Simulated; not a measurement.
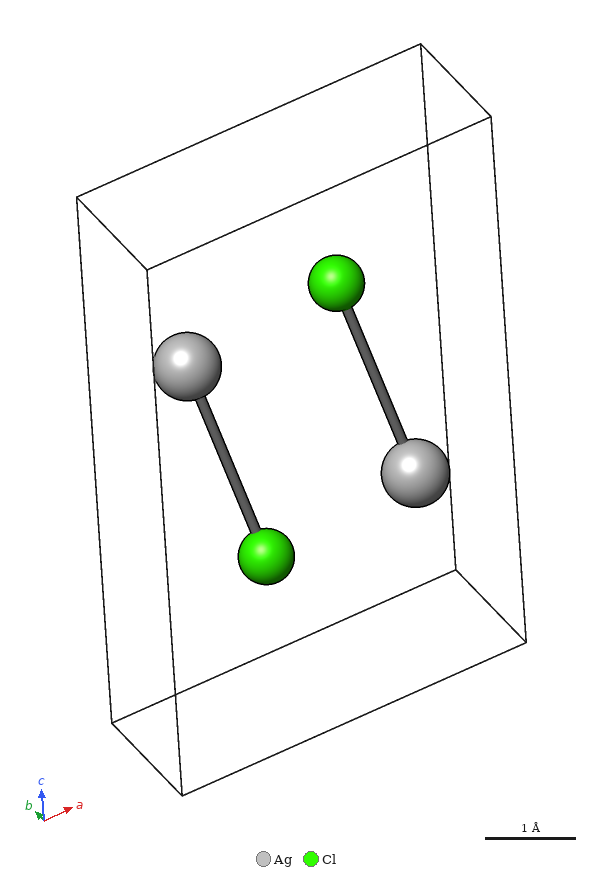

Drawn in the ball-and-stick manner and seen slightly off an axis. One simulation cell is framed, with atoms on its boundary repeated.

```yaml
crystal:
  lattice:
    - [0.00000, 4.24340, 0.00000]
    - [4.24340, 0.00000, 0.00000]
    - [2.12170, 2.12170, -5.18068]
  atoms:
    - { symbol: Ag, position: [0.11700, 0.11700, 0.76600] }
    - { symbol: Ag, position: [0.88300, 0.88300, 0.23400] }
    - { symbol: Cl, position: [0.34700, 0.34700, 0.30600] }
    - { symbol: Cl, position: [0.65300, 0.65300, 0.69400] }
```

Theory: DFT, PAW plane waves, r2SCAN, spin-orbit. Numerical settings: a 500 eV plane-wave basis, 7×7×7 k-points, Fermi-Dirac smearing of 0.1 eV, no moments seeded, so the run stays non-magnetic, spinor wavefunctions.

### What are the atomic charges by Bader's partition?

Ag +0.58 e; Cl -0.58 e.

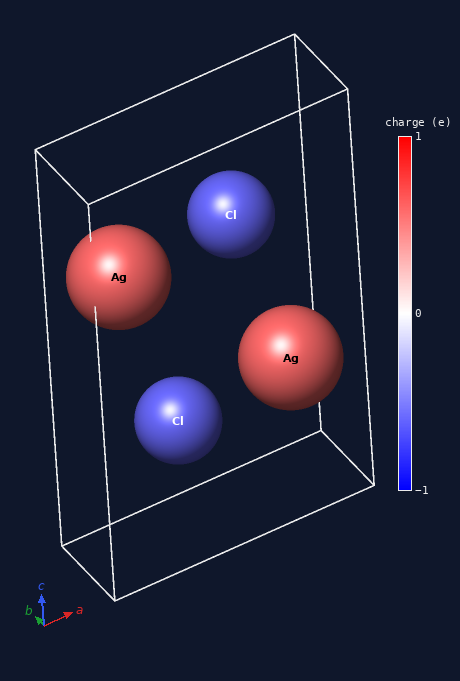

The atoms coloured by those charges.

Provenance: a generated cell, made by putting these elements into a known structure type (the compound may or may not exist in this form); not relaxed. The program was used for an electronic-structure calculation on it.

At this level of theory the cell isn't at rest (force components up to 1.5 eV/Å), so its distances can differ from those at equilibrium, the more so the softer the solid.

Time and hardware: the run behind this (4 atoms in its input) took 99 s of wall time on 2 threads (processor not recorded). The program was a development build.
